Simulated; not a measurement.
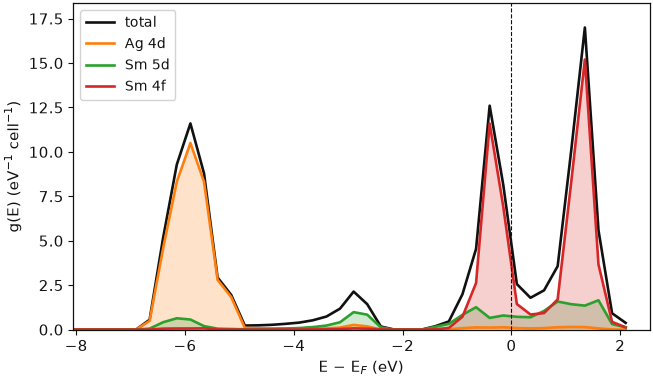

Density of states. Energies are counted from the Fermi level. The partial curves are projected on Löwdin-orthogonalised atomic shells.

System: SmAg, space group P1, 2 atoms in the cell.

```
Sm Ag
1.0
     3.42661   -0.09991    0.01773
    -0.09991    3.43307   -0.05051
     0.01773   -0.05051    3.44362
Sm Ag
1 1
Direct
  0.51457 0.48585 0.52335
  0.97802 0.98457 0.03655
```

Method: DFT with r2SCAN, PAW plane waves, no spin polarisation, 5×5×5 k mesh, 500 eV cutoff, Fermi-Dirac smearing of 0.1 eV.

> What is the density of states at the Fermi level?

It is a metal. The density of states at the Fermi level isn't well fixed here: it changes fast, and within 0.3 eV it runs from 1.9 to 11 per eV and cell.

> Where is the centre of the Ag 4d band?

Over the range shown, the centre of the Ag 4d weight lies 5.6 eV below the Fermi level, and the shell is essentially full.

The open f shell carries no moment in this run, so this isn't likely the ground state. This magnetic state lies 2486 meV an atom above the lowest one found. The structure was built from a prototype or by substitution, so it need not be a known phase. The atoms aren't at rest in this cell (largest force 0.8 eV/Å), so the relaxed material can differ. The cell is at 22 GPa in this functional. Spin-orbit coupling is left out, which matters for Sm.

Run time: the run behind this (2 atoms in its input) took 3.5 min of wall time on one thread (processor not recorded). The program was a development build.
